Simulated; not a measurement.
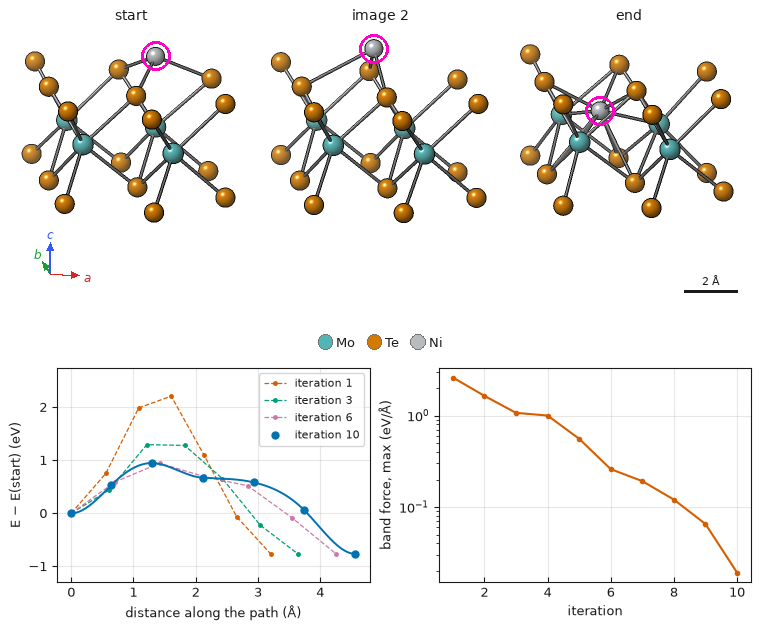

A nudged-elastic-band calculation for Ni on 2H-MoTe2 monolayer (13 atoms in the cell). Images are numbered from 0 (start) to 6 (end). The plot follows the band through its iterations. A ball-and-stick model of the simulation cell, with the vacuum cut short (origin moved), seen slightly off an axis. The moving atom is ringed, with any periodic copies. Bonds to atoms that aren't drawn are left out.

Computed with an electronic-structure code, DFT PBE, scalar-relativistic, plane waves, PAW. Settings: plane-wave cutoff 420 eV; k-point mesh 2 × 2 × 1; Gaussian smearing 0.05 eV; spin collinear; 5 movable images; climbing image; force threshold 0.05 eV/Å; iteration limit 80; starting path by image-dependent pair potential.

> Judge this run.

The result is final at these settings. The band converged in 10 iterations. The largest component of the band force went from 2.6 to 0.019 eV/Å. The climbing image converged on the top of the path. A check of its curvatures found one unstable direction (−1.7 eV/Å²), as a transition state must have. The first iteration put the highest image at 2.21 eV. The highest point, image 2, lies 0.95 eV above the start and 1.71 eV above the end; the end is at −0.77 eV relative to the start.

Limits of the set-up: the periodic images lie only 7.1 Å apart, so the values are limited by the cell's size.

The run took 3.7 min on 4 threads of AMD EPYC 9R45 96-Core Processor (Zen 5) (shared host), peak memory 5.4 GiB.
